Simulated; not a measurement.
# Calculations on H15NO6

Part 1: Relaxation

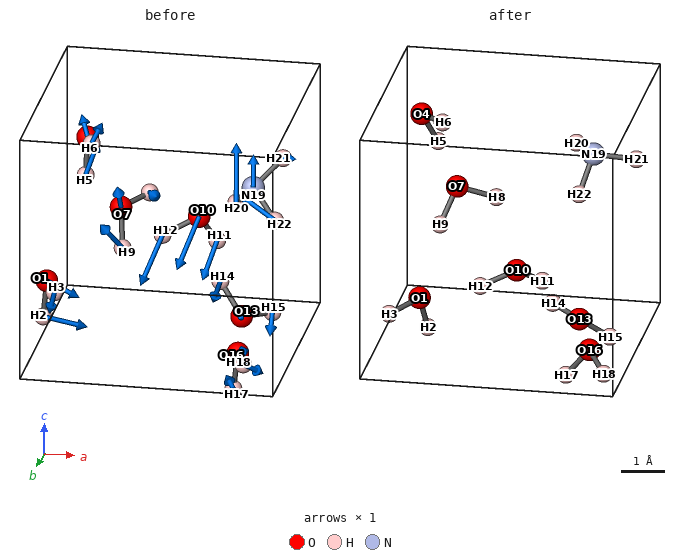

The structure of an amorphous cell of composition H15NO6 before (left) and after (right) a relaxation, at one scale. The blue arrows give the displacements, at their true length.

The picture is a ball-and-stick view of the cell of the calculation, seen from a free direction.

The cell holds 6 H2O + 1 NH3. The run prepares the start of a later molecular dynamics calculation, from a guessed geometry.

These are results of DFT PBE-D3(BJ), scalar-relativistic, plane waves, PAW, not measurements.

Input file:
```yaml
crystal:
  lattice:
    - [6.02765, 0.0, 0.0]
    - [0.0, 6.02765, 0.0]
    - [0.0, 0.0, 6.02765]
  atoms:
    - { symbol: O, position: [0.0930914, 0.9276763, 0.3901225] }
    - { symbol: H, position: [0.1020837, 1.0537146, 0.2908562] }
    - { symbol: H, position: [0.0993212, 0.8004869, 0.2921207] }
    - { symbol: O, position: [0.1589637, 0.4199172, 0.7975966] }
    - { symbol: H, position: [0.1721878, 0.5321152, 0.6833291] }
    - { symbol: H, position: [0.1489678, 0.2820234, 0.7157084] }
    - { symbol: O, position: [0.374599, 0.8637626, 0.6948308] }
    - { symbol: H, position: [0.4977302, 0.9143218, 0.7848463] }
    - { symbol: H, position: [0.3951287, 0.9396895, 0.5547095] }
    - { symbol: O, position: [0.6077791, 0.4597133, 0.5124361] }
    - { symbol: H, position: [0.7021589, 0.5821688, 0.4686477] }
    - { symbol: H, position: [0.4687308, 0.4890526, 0.4374357] }
    - { symbol: O, position: [0.7322489, 0.2277133, 0.0126833] }
    - { symbol: H, position: [0.6440022, 0.2048789, 0.1450141] }
    - { symbol: H, position: [0.8669446, 0.2963503, 0.0671475] }
    - { symbol: O, position: [0.8207128, 0.7769387, 0.0816986] }
    - { symbol: H, position: [0.8265923, 0.9026911, -0.0181617] }
    - { symbol: H, position: [0.8181458, 0.6495932, -0.0162649] }
    - { symbol: "N", position: [0.739072, 0.0180451, 0.4702087] }
    - { symbol: H, position: [0.7026637, 0.182753, 0.4689948] }
    - { symbol: H, position: [0.8525105, -0.0045641, 0.592994] }
    - { symbol: H, position: [0.8191091, -0.0139211, 0.3251986] }
basis:
  ecutwfc: 420.0
kpoints:
  mp_grid: { grid: [1, 1, 1] }
hamiltonian:
  xc: pbe
  dispersion: d3bj
scf:
  occupations: { method: fermi_dirac, width: 0.05 }
  lower_state_search: "off"
relax:
  f_tol: 0.3
  max_steps: 15
  adjacent_minimum: "off"
```

Run as
```bash
dft run input.yaml --threads 1 --pin off --max-ram 3072MiB --backend cpu --events-out ev --progress --plain --runs-dir out
```

Describe what moved and what it gained.

Answer. Over 13 accepted moves (15 points after the start) the energy falls by 163 meV per atom. Largest force component: 3.3 eV/Å at the start, 0.22 eV/Å at the end. 2 steps only repeated the SCF at the same geometry. The forces were under the threshold at step 10 (counted from 0), but the run went on from there. The largest moves, 1.42 Å, are those of O10 and H20. O10 goes roughly along [−1 0 −3]. Largest moves by element: O 1.42 Å, H 1.41 Å, N 0.79 Å. The cell stays as it was. Near-neighbour distances that change, for instance: O4–H5 0.969 → 1.008 Å, O16–H17 0.969 → 0.996 Å, O13–H14 0.969 → 0.994 Å, N19–H20 1.017 → 1.031 Å. Bond angles that change, for instance: H8–O7–H9 104.0° → 100.4°, H17–O16–H18 104.0° → 106.9°, H21–N19–H22 106.3° → 104.3°.

Limits of the set-up: the periodic images lie only 6.0 Å apart, so the values are limited by the cell's size.

Part 2: Dynamics

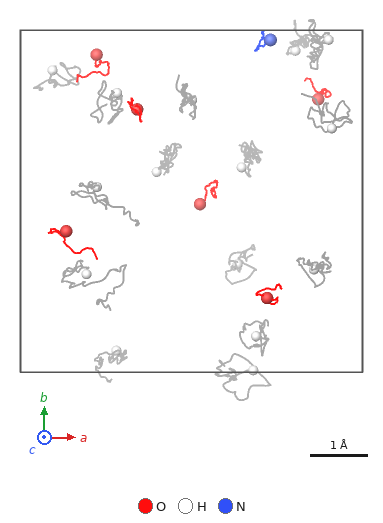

Molecular dynamics of a periodic cell with 6 H2O + 1 NH3 at 0.949 g/cm³, 225 fs long. Lines trace each atom's path, in the colour of its element; spheres stand at the starting positions. Seen along the c axis in the simulation cell.

Method: DFT PBE-D3(BJ), scalar-relativistic, plane waves, PAW. Settings: plane-wave cutoff 420 eV; k-point mesh 1 × 1 × 1; Fermi-Dirac smearing 0.05 eV; Langevin thermostat (NVT); set temperature 400 K; time step 0.75 fs; friction 0.02 per fs.

Describe the motion.

Answer. In the second half of the run the atoms are, in the root-mean-square, this far from where they began (common drift taken out): H 0.47 Å, O 0.37 Å, N 0.15 Å. The heavy atoms stay within a fraction of a molecule's size of their starting places; so short a run doesn't tell a liquid from a solid. The mean temperature in the second half is 410 K (standard deviation 63 K). The potential energy in the second half lies on average 52.0 meV per atom above the first frame.

Limits of the set-up: the periodic images lie only 6.0 Å apart, so the values are limited by the cell's size.

Cost: 6.4 min on 1 thread of Arm Neoverse V1 (shared host), peak memory 0.33 GiB.

Part 3: Dynamics

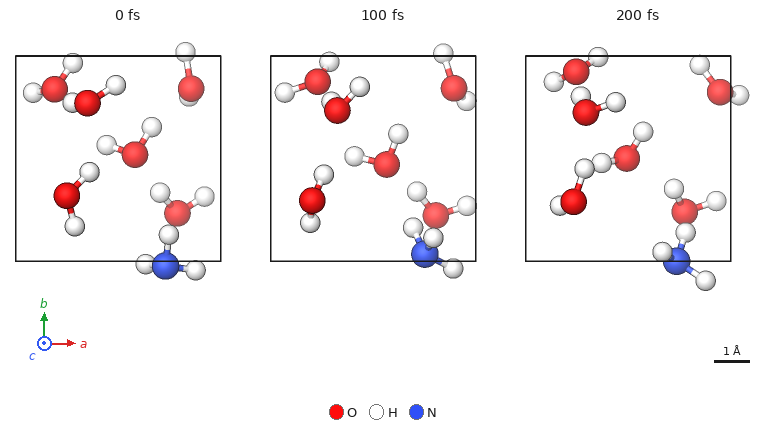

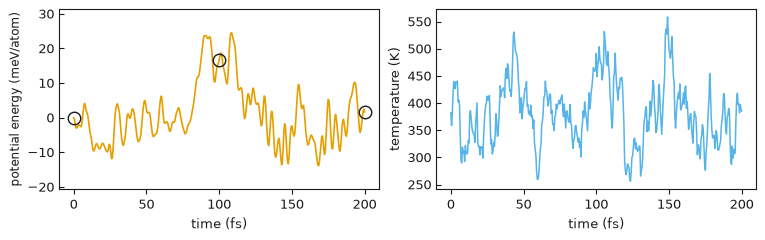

A Born-Oppenheimer molecular dynamics run of a periodic cell with 6 H2O + 1 NH3 at 0.949 g/cm³, 200 fs long. It starts from the last geometry of an earlier run, with fresh velocities. Frames and the history of the run. A ball-and-stick model of the simulation cell, seen along the c axis. Atoms that leave the cell re-enter on the other side.

All numbers below come from DFT PBE-D3(BJ), scalar-relativistic, plane waves, PAW. Settings: plane-wave cutoff 420 eV; k-point mesh 1 × 1 × 1; Fermi-Dirac smearing 0.05 eV; Langevin thermostat (NVT); set temperature 400 K; time step 0.5 fs; friction 0.05 per fs.

> What do the frames and curves show?

Root-mean-square distances from the starting positions over the second half, with the common drift of all atoms taken out: H 0.67 Å, N 0.51 Å, O 0.38 Å. The heavy atoms stay within a fraction of a molecule's size of their starting places; so short a run doesn't tell a liquid from a solid. The mean temperature in the second half is 383 K (standard deviation 66 K). The potential energy in the second half lies on average 0.9 meV per atom above the first frame.

Limits of the set-up: the periodic images lie only 6.0 Å apart, so the values are limited by the cell's size.

The run took 8.2 min on 1 thread of Arm Neoverse V1, on a shared host, peak memory 0.33 GiB.
